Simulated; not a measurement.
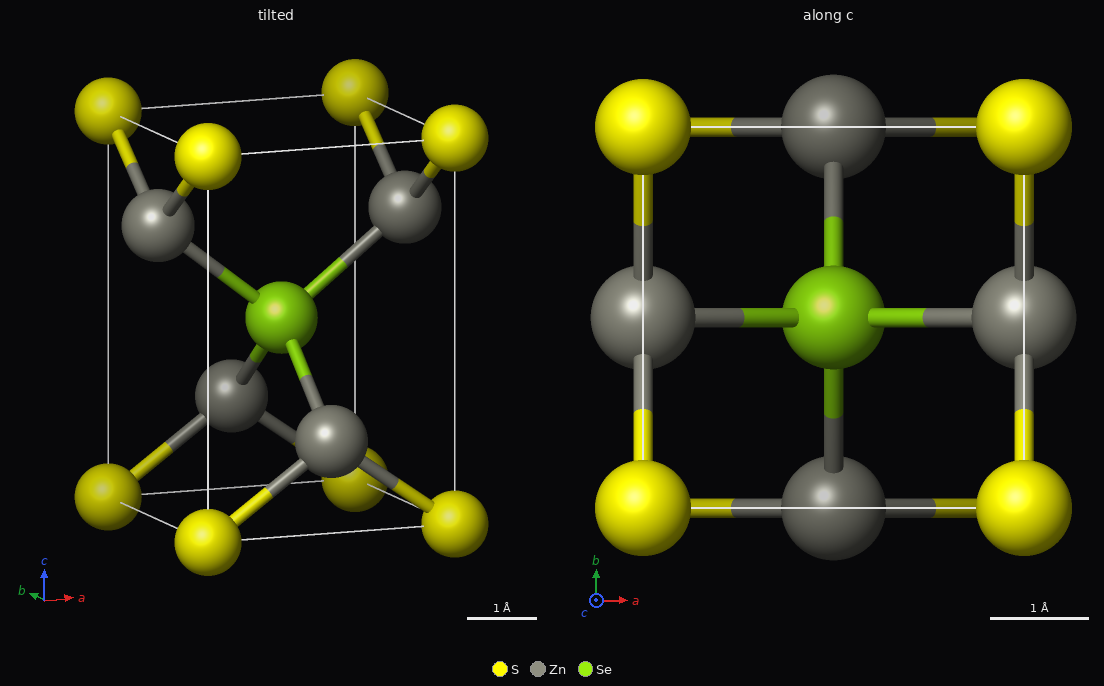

The image is a ball-and-stick drawing of a crystal, viewed slightly off an axis and along the c axis. The conventional unit cell is drawn as a box.

Zn$_{2}$SeS, space group P-4m2 (No. 115), a = 3.909 Å, b = 3.909 Å, c = 5.764 Å, α = 90.00°, β = 90.00°, γ = 90.00°. Source of the structure: a structure type filled with these elements by a generator (whether the compound takes this form wasn't checked). The cell was then strained or its atoms displaced on purpose. It went into a calculation with the program.

This one geometry was computed with an electronic-structure code (DFT, plane waves, PAW) at three levels of theory: HSE06, PBE and r2SCAN. It was relaxed with r2SCAN and then strained.

> Which level gives the highest pressure at this volume, and what does that say about its equilibrium volume?

Highest: PBE (-0.6 GPa), which points to the largest equilibrium volume. Lowest, with the smallest volume: r2SCAN (-2.8 GPa). Levels within 0.5 GPa of each other can't be told apart.

> How does the band gap change with the level of theory?

PBE: a gap of 1.38 eV, direct; r2SCAN: a gap of 1.93 eV, direct; HSE06: a gap of 2.52 eV, direct.

> Collect the results in a table.

| level | cutoff (eV) | k-mesh of the run's cell | gap (eV) | pressure (GPa) |
| --- | --- | --- | --- | --- |
| HSE06 | 420 | 4×4×4 | 2.52 | -1.4 |
| PBE | 420 | 6×6×6 | 1.38 | -0.6 |
| r2SCAN | 500 | 6×6×6 | 1.93 | -2.8 |

Gaps are taken on the k-mesh or band path of each run.

Wall times with 4 atoms in the input: PBE single point, 1.8 s; r2SCAN single point, 4 s; HSE06 single point, 31 s. They ran on 4 threads (processor not recorded). Launch command: `dft run input.yaml --threads 4 --pin off --max-ram 3686MiB --backend cpu --events-out ev --progress --plain --runs-dir out`. The times give a sense of scale, and aren't a controlled comparison. The program was a development build.
